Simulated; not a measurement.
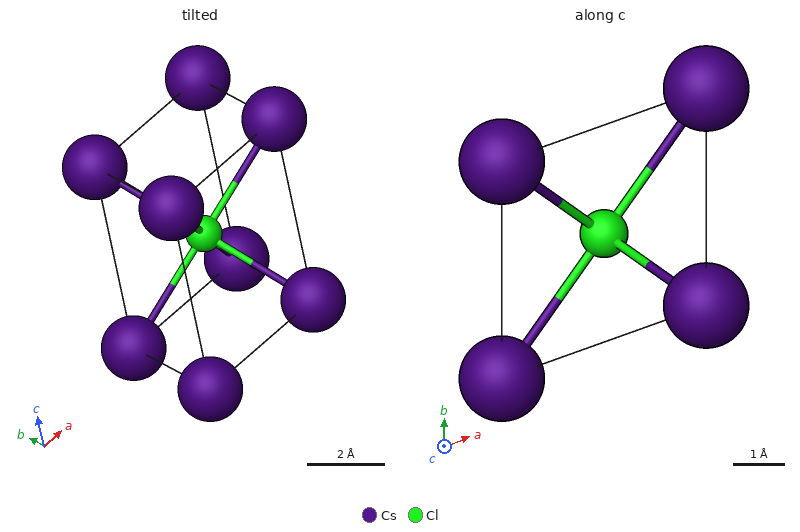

An orthographic ball-and-stick view of the structure, slightly off an axis and along the c axis. Lines trace the edges of the simulation cell.

Here is the input:
```yaml
crystal:
  lattice:
    - [0.0284157398, 3.513194061, 3.513194061]
    - [3.513194061, 0.0284157398, 3.513194061]
    - [3.513194061, 3.513194061, 0.0284157398]
  atoms:
    - { symbol: Cs, position: [0.0, 0.0, 0.0] }
    - { symbol: Cl, position: [0.5, 0.5, 0.5] }
kpoints:
  mp_grid: { grid: [4, 4, 4] }
hamiltonian:
  xc: pbe
scf:
  occupations: { method: fixed }
gw:
  n_empty_bands: 357
  ecut_chi: 150
  qp_bands: [v2, c2]
  qp_kpoints: band_edges
  screening: { model: contour_deformation }
```
Run as:
```sh
dft run input.yaml --threads 2 --pin off --max-ram 2211MiB --backend cpu --events-out ev --progress --plain --runs-dir out
```

The numbers come from G0W0 on PBE, plane waves, PAW, using a 420 eV plane-wave basis, Brillouin-zone sampling on a 4×4×4 mesh, no spin polarisation.

Metal or not?

An insulator with a GW gap of 7.42 eV on the k-mesh; by the Kohn–Sham levels that the GW step starts from, with a gap of 4.93 eV, indirect; the smallest direct gap is 4.95 eV.

The model was built from a structure type filled with these elements by a generator (whether the compound takes this form wasn't checked). Earlier steps of the study may have refined or changed the cell and positions. It was the input of a calculation with the program.

Time and hardware: the run behind this (2 atoms in its input) needed 60 s of wall time on 2 threads (processor not recorded). The program was a development build.
